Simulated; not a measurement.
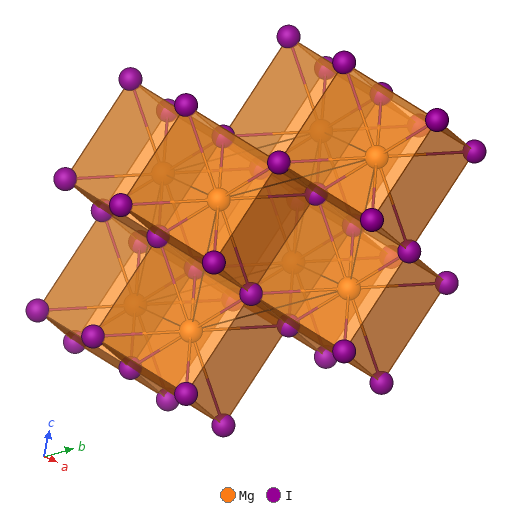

System: MgI₂, space group Fm-3m (No. 225) (cell built by us, not taken from a database). The picture shows the cell.

Input file:
```
crystal:
  lattice:
    - [0.0, 3.7557205824, 3.7557205824]
    - [3.7557205824, 0.0, 3.7557205824]
    - [3.7557205824, 3.7557205824, 0.0]
  atoms:
    - { symbol: Mg, position: [0.0, 0.0, 0.0] }
    - { symbol: I, position: [0.25, 0.25, 0.25] }
    - { symbol: I, position: [0.75, 0.75, 0.75] }
kpoints:
  mp_grid: { grid: [6, 6, 6] }
hamiltonian:
  xc: pbe
scf:
  occupations: { method: fixed }
dielectric: {}
```

Launched with:
```bash
dft run input.yaml --threads 2 --pin off --max-ram 2211MiB --backend cpu --events-out ev --progress --plain --runs-dir out
```

Method: Born effective charges by linear response at the zone centre, in units of the proton charge, Cartesian axes of the given cell; DFT, PBE, plane waves, PAW. Level: PBE, no spin polarisation.

periodic directions 3; potentials PAW; wave cutoff 420 eV; k mesh 6×6×6.

Describe the result: the mean Born effective charge of each atom. The cases: Mg; I 1; I 2.

The largest in size is that of Mg, 2.96 e, and the charges add up to 0.00 e. The charges are isotropic.

```
atom  mean Born effective charge (e)
  Mg                           2.964
 I 1                          -1.482
 I 2                          -1.482
```

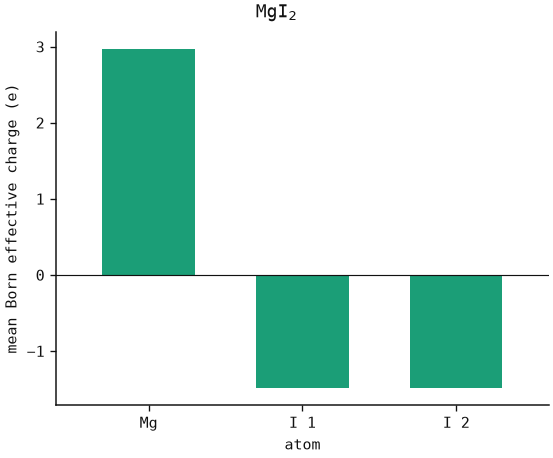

Timing: the run behind this (3 atoms in its input) took 46 s of wall time on 2 threads of Arm Neoverse V2, with a peak memory of 0.71 GiB. The host was shared, and the program was a development build.
